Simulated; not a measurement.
CuB₉N₉: nudged elastic band (part 1 of 3)

CuB₉N₉ (slab, 19 atoms in the cell), computed with DFT LDA, scalar-relativistic, plane waves, PAW, PAW set soft_1, spin-polarised.

It belongs to a series of runs on one base structure; here: band between the two ends.

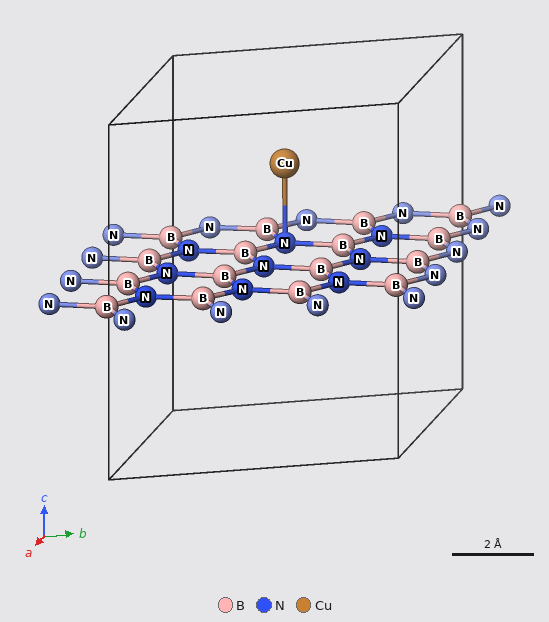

Figure 1. The structure as given in the input (ball-and-stick view of the cell of the calculation, with the vacuum cut short, seen slightly off an axis; neighbours outside the cell are drawn fainter). An atom can appear more than once, as a periodic image.

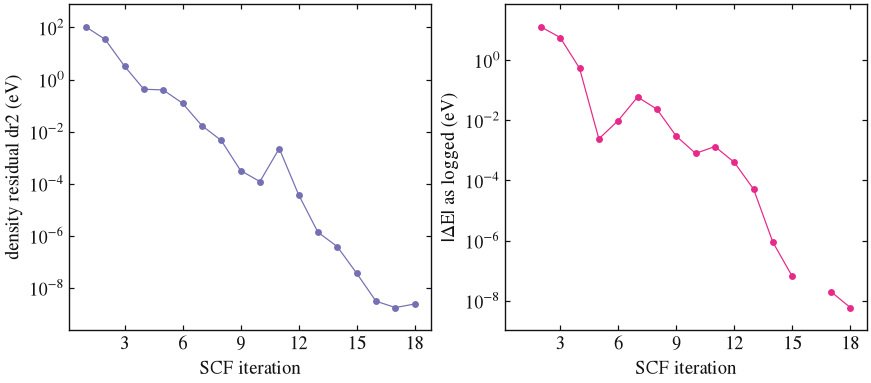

Figure 2. Convergence of the self-consistent field: density residual dr2 and size of the energy change against the SCF iteration. The residual comes down, with one marked jump up, by a factor of about 20, at step 11.

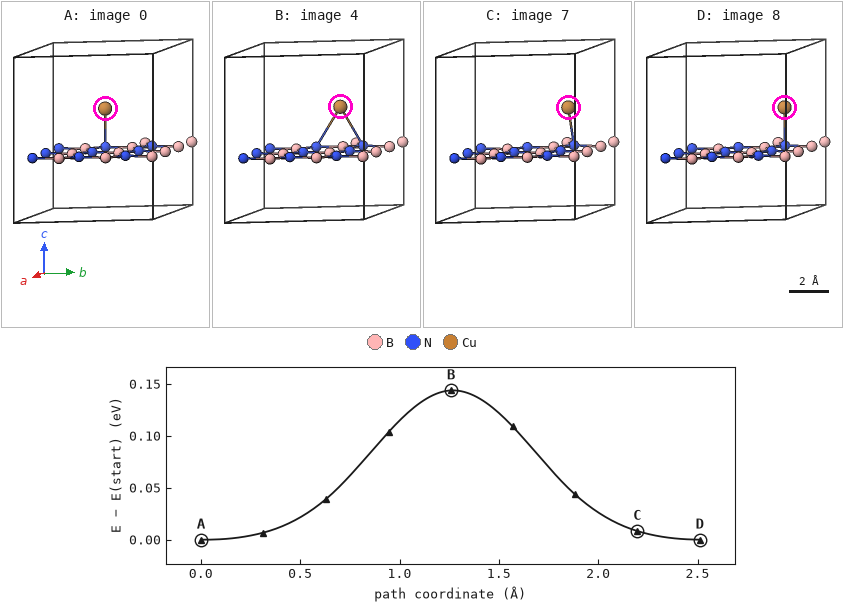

Figure 3. Images of the last band (counted from 0; ball-and-stick, simulation cell, with the vacuum cut short, seen slightly off an axis), with the moving atom and its periodic copies ringed, above the energy along the path; the line is a cubic interpolation that uses the forces. The highest image is number 4, 0.144 eV above the start and 0.144 eV above the end (the climbing image); start and end have the same energy. The path is 2.51 Å long, and Cu19 moves most (2.51 Å). The band converged in 18 iterations.

These pictures come from the run below.

## The input
```yaml
crystal:
  lattice:
    - [7.53, 0.0, 0.0]
    - [-3.765, 6.521171, 0.0]
    - [0.0, 0.0, 12.0]
  atoms:
    - { symbol: B, position: [-0.00375976, -0.00858444, 0.08218187] }
    - { symbol: "N", position: [0.21848792, 0.10232973, 0.0821023] }
    - { symbol: B, position: [-0.00635299, 0.32369881, 0.08411992] }
    - { symbol: "N", position: [0.21863608, 0.43621752, 0.08317407] }
    - { symbol: B, position: [-0.003758, 0.65855656, 0.08219447] }
    - { symbol: "N", position: [0.21849644, 0.76988156, 0.08210317] }
    - { symbol: B, position: [0.32991857, -0.00817367, 0.0823885] }
    - { symbol: "N", position: [0.55195466, 0.10284618, 0.08249147] }
    - { symbol: B, position: [0.3311131, 0.3236985, 0.08413936] }
    - { symbol: "N", position: [0.55246989, 0.43631364, 0.08213382] }
    - { symbol: B, position: [0.33111164, 0.66116146, 0.08398106] }
    - { symbol: "N", position: [0.55244902, 0.76988198, 0.08209855] }
    - { symbol: B, position: [0.6629706, -0.00817273, 0.08238512] }
    - { symbol: "N", position: [0.88490675, 0.10233234, 0.08209823] }
    - { symbol: B, position: [0.66297485, 0.32488628, 0.08241134] }
    - { symbol: "N", position: [0.88490909, 0.43631234, 0.08213402] }
    - { symbol: B, position: [0.6633792, 0.65855653, 0.08219285] }
    - { symbol: "N", position: [0.88528769, 0.76951087, 0.081772] }
    - { symbol: Cu, position: [0.21759556, 0.43358635, 0.2513973], spin: 0.15 }
magnetization:
  spin_polarized: true
basis:
  ecutwfc: 420.0
kpoints:
  mp_grid: { grid: [2, 2, 1] }
hamiltonian:
  xc: lda
  pseudopotentials: { kind: paw, paw: { folder: soft_1 } }
scf:
  occupations: { method: fermi_dirac, width: 0.05 }
  lower_state_search: "off"
neb:
  images: 7
  f_tol: 0.05
  initial_path: idpp
  max_iterations: 26
  optimiser: fire
  spring: 10.0
  final_atoms:
    - { symbol: B, position: [-0.00375799, -0.00811009, 0.08219447] }
    - { symbol: "N", position: [0.21849645, 0.10321491, 0.08210317] }
    - { symbol: B, position: [-0.00375975, 0.32474891, 0.08218187] }
    - { symbol: "N", position: [0.21848793, 0.43566308, 0.0821023] }
    - { symbol: B, position: [-0.00635298, 0.65703216, 0.08411992] }
    - { symbol: "N", position: [0.21863609, 0.76955087, 0.08317407] }
    - { symbol: B, position: [0.33111165, -0.00550519, 0.08398106] }
    - { symbol: "N", position: [0.55244903, 0.10321533, 0.08209855] }
    - { symbol: B, position: [0.32991858, 0.32515968, 0.0823885] }
    - { symbol: "N", position: [0.55195467, 0.43617953, 0.08249147] }
    - { symbol: B, position: [0.33111311, 0.65703185, 0.08413936] }
    - { symbol: "N", position: [0.5524699, 0.76964699, 0.08213382] }
    - { symbol: B, position: [0.66337921, -0.00811012, 0.08219285] }
    - { symbol: "N", position: [0.8852877, 0.10284422, 0.081772] }
    - { symbol: B, position: [0.66297061, 0.32516062, 0.08238512] }
    - { symbol: "N", position: [0.88490676, 0.43566569, 0.08209823] }
    - { symbol: B, position: [0.66297486, 0.65821963, 0.08241134] }
    - { symbol: "N", position: [0.8849091, 0.76964569, 0.08213402] }
    - { symbol: Cu, position: [0.21759557, 0.7669197, 0.2513973] }
  order_check: true
```

Run as:
```bash
dft run input.yaml --threads 2 --pin off --max-ram 5120MiB --backend cpu --events-out ev --progress --plain --runs-dir out
```

## Output
```
Warning: neb: disabling space-group detection — the band's intermediate images generally break the endpoint symmetry, so no spatial operation reduces the k-mesh or symmetrises the density, except that a semilocal band can use its path's symmetry ahead of convergence; time reversal is kept, so that k and −k are solved as one point where they differ and the mesh holds both, and exact exchange and, on two spinor components, a DFT+U term hold to it where the run has them: on two components no moment then forms, and a state that bears one, which a typed moment (crystal.atoms[].spin; refused beside efield: under a hybrid functional) reaches, can lie lower, under hf by electronvolts; crystal.symmetry.detect: false (a key that needs symmetry detection or time reversal refuses this as the deck is read) with time_reversal: false beside it drops time reversal too
Warning: [file] the record states the generating functional pbe (its physics header spells it `PBE`), which answers neither for hamiltonian.xc's functional nor for the lda family's — results may be inconsistent (PPs are generated against a specific XC)
Warning: [file] the record states the generating functional pbe (its physics header spells it `PBE`), which answers neither for hamiltonian.xc's functional nor for the lda family's — results may be inconsistent (PPs are generated against a specific XC)
Warning: [file] the record states the generating functional pbe (its physics header spells it `PBE`), which answers neither for hamiltonian.xc's functional nor for the lda family's — results may be inconsistent (PPs are generated against a specific XC)
Engine: dft, aarch64-unknown-linux-gnu
Pseudopotentials: kind: paw
Pseudopotential: B, paw, valence charge 3, recommended cutoff 420 eV (normal), [file]
Pseudopotential: N, paw, valence charge 5, recommended cutoff 420 eV (normal), [file]
Pseudopotential: Cu, paw, valence charge 19, recommended cutoff 420 eV (normal), [file]
Functional definition: SPW92
  exchange = slater_x
  correlation = pw_c
parallel-image band execution: 2 concurrent image workers
NEB image 0
Crystal: 19 atoms, lattice volume = 589.253 Å³
Basis set: ecut = 420 eV, 11561 PW (Γ)
Bands: 65, of which v1, the nominal top of the filled ones, is band 46 counted from 1 (45 counted from 0)
Symmetry: 1 space group operations
k-points: 4
Non-local potential: B, projectors of the file, l = 0: 2, l = 1: 2, l = 2: 1
Non-local potential: N, projectors of the file, l = 0: 2, l = 1: 2, l = 2: 1
Non-local potential: Cu, projectors of the file, l = 0: 3, l = 1: 2, l = 2: 3, l = 3: 1
PAW form: soft (Blöchl's): semilocal exchange-correlation on the pseudo side does not see the compensation charge
PAW frozen core: B, regenerated for the run's functional, and the local potential with it (the file was generated under x = pbe(κ = 0.804, μ = 0.2195149727645171), c = pbe(β = 0.06672455060314922))
PAW frozen core: N, regenerated for the run's functional, and the local potential with it (the file was generated under x = pbe(κ = 0.804, μ = 0.2195149727645171), c = pbe(β = 0.06672455060314922))
PAW frozen core: Cu, regenerated for the run's functional, and the local potential with it (the file was generated under x = pbe(κ = 0.804, μ = 0.2195149727645171), c = pbe(β = 0.06672455060314922))
PAW one-centre angular grid: B, 110 points (default); XC on 64 Gauss nodes
PAW one-centre angular grid: N, 110 points (default); XC on 64 Gauss nodes
PAW one-centre angular grid: Cu, 590 points (default); XC on 64 Gauss nodes
Initial density: superposition of atomic densities (neutral atoms: chi_scale 0, normalization atom)
Starting moments: Σ|m| = 0.15 μB on 1 of 19 sites
Initial wavefunctions: pseudopotential atomic-orbital guess
Functional: x = slater, c = lda
SCF iter   1: F=—  HF=-11307.441905 eV  |F-HF|=—  |Δ(HF+E_count)|=         —  Δρ=6.33e-2 (↑6.33e-2 ↓6.28e-2)  dr2=1.06e2  dr2_m=2.43e-3  M=0.127 μB ∫|m|=0.207 μB  β_m=0.30  ethr=3.10e-3  ⟨swp⟩=9.0  Hψ=2746  notcnv=0  defer=20
preconditioner: auto → LDOS  [metal: Δε(μ)=0.002 eV  Ē_g=12.427 eV  σ=0.050 eV  W_gap=0.01  n_scr=96 (ndim 8)  ℏωp=12.3 eV  f_vac=0.613  D(μ)=11.56/eV (n_scr^D=66)]
spin=Collinear: LDOS preconditioning applied to the charge; magnetization (m = ρ↑ − ρ↓) channel mixes plain (no charge-response kernel on spin).
SCF iter   2: F=—  HF=-11294.627402 eV  |F-HF|=—  |Δ(HF+E_count)|=    1.28e1  Δρ=3.64e-2 (↑3.64e-2 ↓3.52e-2)  dr2=3.48e1  dr2_m=5.06e-3  M=0.176 μB ∫|m|=0.202 μB  β_m=0.30  ethr=3.10e-3  ⟨swp⟩=3.8  Hψ=1130  notcnv=0  defer=62
SCF iter   3: F=—  HF=-11288.979928 eV  |F-HF|=—  |Δ(HF+E_count)|=    5.65e0  Δρ=1.31e-2 (↑1.31e-2 ↓1.14e-2)  dr2=3.27e0  dr2_m=1.77e-2  M=0.160 μB ∫|m|=0.175 μB  β_m=0.30  ethr=3.10e-3  ⟨swp⟩=4.8  Hψ=1190  notcnv=0  defer=48
SCF iter   4: F=—  HF=-11288.442017 eV  |F-HF|=—  |Δ(HF+E_count)|=   5.38e-1  Δρ=5.55e-3 (↑4.10e-3 ↓5.55e-3)  dr2=4.25e-1  dr2_m=1.17e-2  M=0.223 μB ∫|m|=0.229 μB  β_m=0.30  ethr=3.10e-3  ⟨swp⟩=3.8  Hψ=929  notcnv=0  defer=48
SCF iter   5: F=—  HF=-11288.444428 eV  |F-HF|=—  |Δ(HF+E_count)|=   2.41e-3  Δρ=4.25e-3 (↑4.25e-3 ↓3.87e-3)  dr2=4.00e-1  dr2_m=4.97e-3  M=0.341 μB ∫|m|=0.347 μB  β_m=1.00  ethr=4.67e-4  ⟨swp⟩=2.2  Hψ=1028  notcnv=0  defer=96
SCF iter   6: F=—  HF=-11288.454242 eV  |F-HF|=—  |Δ(HF+E_count)|=   9.81e-3  Δρ=3.45e-3 (↑1.60e-3 ↓3.45e-3)  dr2=1.23e-1  dr2_m=1.56e-2  M=0.732 μB ∫|m|=0.739 μB  β_m=1.00  ethr=4.39e-4  ⟨swp⟩=2.1  Hψ=509  notcnv=0  defer=96
SCF iter   7: F=—  HF=-11288.513551 eV  |F-HF|=—  |Δ(HF+E_count)|=   5.93e-2  Δρ=1.61e-3 (↑8.85e-4 ↓1.61e-3)  dr2=1.70e-2  dr2_m=6.30e-3  M=0.980 μB ∫|m|=0.997 μB  β_m=1.00  ethr=1.35e-4  ⟨swp⟩=3.4  Hψ=733  notcnv=0  defer=94
SCF iter   8: F=—  HF=-11288.536963 eV  |F-HF|=—  |Δ(HF+E_count)|=   2.34e-2  Δρ=5.67e-4 (↑5.67e-4 ↓4.47e-4)  dr2=4.60e-3  dr2_m=5.01e-4  M=0.998 μB ∫|m|=1.024 μB  β_m=0.30  ethr=1.87e-5  ⟨swp⟩=2.5  Hψ=666  notcnv=0  defer=94
SCF iter   9: F=—  HF=-11288.539944 eV  |F-HF|=—  |Δ(HF+E_count)|=   2.98e-3  Δρ=2.80e-4 (↑2.54e-4 ↓2.80e-4)  dr2=3.21e-4  dr2_m=3.42e-4  M=0.998 μB ∫|m|=1.025 μB  β_m=0.30  ethr=5.05e-6  ⟨swp⟩=2.2  Hψ=671  notcnv=0  defer=94
Mixer restart at iter 9: flushing history
spin-set hold released at iteration 9 (site moments contracting): the magnetisation degrees of freedom join the quasi-Newton model from the next iteration; the mixer history was flushed
SCF iter  10: F=—  HF=-11288.540737 eV  |F-HF|=—  |Δ(HF+E_count)|=   7.93e-4  Δρ=2.39e-4 (↑1.74e-4 ↓2.39e-4)  dr2=1.21e-4  dr2_m=2.13e-4  M=0.998 μB ∫|m|=1.026 μB  β_m=0.65  ethr=3.53e-7  ⟨swp⟩=2.0  Hψ=881  notcnv=0  defer=94
SCF iter  11: F=—  HF=-11288.542081 eV  |F-HF|=—  |Δ(HF+E_count)|=   1.34e-3  Δρ=4.03e-4 (↑3.53e-4 ↓4.03e-4)  dr2=2.25e-3  dr2_m=1.02e-5  M=0.998 μB ∫|m|=1.028 μB  β_m=0.44  ethr=1.33e-7  ⟨swp⟩=3.0  Hψ=873  notcnv=0  defer=94
SCF iter  12: F=—  HF=-11288.541681 eV  |F-HF|=—  |Δ(HF+E_count)|=   4.01e-4  Δρ=6.72e-5 (↑3.01e-5 ↓6.72e-5)  dr2=3.79e-5  dr2_m=3.86e-6  M=0.999 μB ∫|m|=1.028 μB  β_m=0.45  ethr=1.33e-7  ⟨swp⟩=3.0  Hψ=835  notcnv=0  defer=94
SCF iter  13: F=—  HF=-11288.541732 eV  |F-HF|=—  |Δ(HF+E_count)|=   5.12e-5  Δρ=1.59e-5 (↑1.22e-5 ↓1.59e-5)  dr2=1.37e-6  dr2_m=8.66e-7  M=0.999 μB ∫|m|=1.028 μB  β_m=0.50  ethr=4.16e-8  ⟨swp⟩=2.0  Hψ=581  notcnv=0  defer=94
SCF iter  14: F=—  HF=-11288.541733 eV  |F-HF|=—  |Δ(HF+E_count)|=   8.72e-7  Δρ=7.38e-6 (↑7.38e-6 ↓5.29e-6)  dr2=3.84e-7  dr2_m=1.55e-7  M=0.999 μB ∫|m|=1.028 μB  β_m=0.52  ethr=1.51e-9  ⟨swp⟩=2.5  Hψ=756  notcnv=0  defer=94
iter 15 did not close the SCF: its close was put off for the exchange–correlation potential of the local minority spin (scf_convergence_deferred on its scf_iter line)
SCF iter  15: F=-11288.541733 eV  HF=-11288.541733 eV  |F-HF|=1.84e-8  |Δ(HF+E_count)|=   6.44e-8  Δρ=2.52e-6 (↑1.88e-6 ↓2.52e-6)  dr2=3.65e-8  dr2_m=1.83e-8  M=0.999 μB ∫|m|=1.028 μB  β_m=0.53  ethr=1.10e-10  ⟨swp⟩=3.0  Hψ=1866  notcnv=0
Mixer restart at iter 15: flushing history
SCF iter  16: F=—  HF=-11288.541665 eV  |F-HF|=—  |Δ(HF+E_count)|=         —  Δρ=6.91e-7 (↑6.91e-7 ↓4.48e-7)  dr2=3.09e-9  dr2_m=1.04e-9  M=0.998 μB ∫|m|=1.028 μB  β_m=0.53  ethr=7.50e-8  ⟨swp⟩=2.0  Hψ=438  notcnv=0  defer=95
iter 17 did not close the SCF: its close was put off for the readings that it lacked (scf_convergence_deferred on its scf_iter line)
SCF iter  17: F=-11288.541665 eV  HF=-11288.541665 eV  |F-HF|=5.60e-9  |Δ(HF+E_count)|=   2.00e-8  Δρ=4.96e-7 (↑2.41e-7 ↓4.96e-7)  dr2=1.75e-9  dr2_m=3.08e-10  M=0.998 μB ∫|m|=1.028 μB  β_m=0.51  ethr=3.39e-12  ⟨swp⟩=4.0  Hψ=1271  notcnv=0
iter 18 did not close the SCF: its close was put off for the readings that it lacked (scf_convergence_deferred on its scf_iter line)
SCF iter  18: F=-11288.541665 eV  HF=-11288.541665 eV  |F-HF|=1.15e-9  |Δ(HF+E_count)|=   5.94e-9  Δρ=4.21e-7 (↑3.95e-7 ↓4.21e-7)  dr2=2.40e-9  dr2_m=1.06e-10  M=0.998 μB ∫|m|=1.028 μB  β_m=0.42  ethr=1.93e-12  ⟨swp⟩=1.0  Hψ=1349  notcnv=0
[...]
  greatest PAW one-centre occupation: 1.001 electrons in one spin orbital (limit 2), on the Cu atom at site 18 (counted from 0), in its partial waves of l = 0
NSCF: frozen V_eff on 4 k-points
NEB image 8
preconditioner: auto → LDOS  [metal: Δε(μ)=0.002 eV  Ē_g=12.427 eV  σ=0.050 eV  W_gap=0.01  n_scr=96 (ndim 8)  ℏωp=12.3 eV  f_vac=0.613  D(μ)=11.55/eV (n_scr^D=66)]
spin=Collinear: LDOS preconditioning applied to the charge; magnetization (m = ρ↑ − ρ↓) channel mixes plain (no charge-response kernel on spin).
Mixer restart at iter 9: flushing history
spin-set hold released at iteration 9 (site moments contracting): the magnetisation degrees of freedom join the quasi-Newton model from the next iteration; the mixer history was flushed
Mixer restart at iter 15: flushing history
NSCF: frozen V_eff on 4 k-points
NEB end point (image 0): max|allowed force component| = 2.183e-3 eV/Å (the criterion of neb.relax_end_points is 1.000e-2)
NEB end point (image 8): max|allowed force component| = 2.183e-3 eV/Å (the criterion of neb.relax_end_points is 1.000e-2)
NEB image 1
preconditioner: auto → LDOS  [metal: Δε(μ)=0.014 eV  Ē_g=12.338 eV  σ=0.050 eV  W_gap=0.07  n_scr=96 (ndim 8)  ℏωp=12.3 eV  f_vac=0.610  D(μ)=13.06/eV (n_scr^D=96)]
spin=Collinear: LDOS preconditioning applied to the charge; magnetization (m = ρ↑ − ρ↓) channel mixes plain (no charge-response kernel on spin).
Mixer restart at iter 13: flushing history
spin-set hold released at iteration 13 (site moments contracting): the magnetisation degrees of freedom join the quasi-Newton model from the next iteration; the mixer history was flushed
Mixer restart at iter 19: flushing history
```

Time and hardware: the LDA path search behind this (19 atoms in its input) took 50 min of wall time on 2 threads of Arm Neoverse N1, with a peak memory of 2.4 GiB. The host was shared, and the program was a development build.
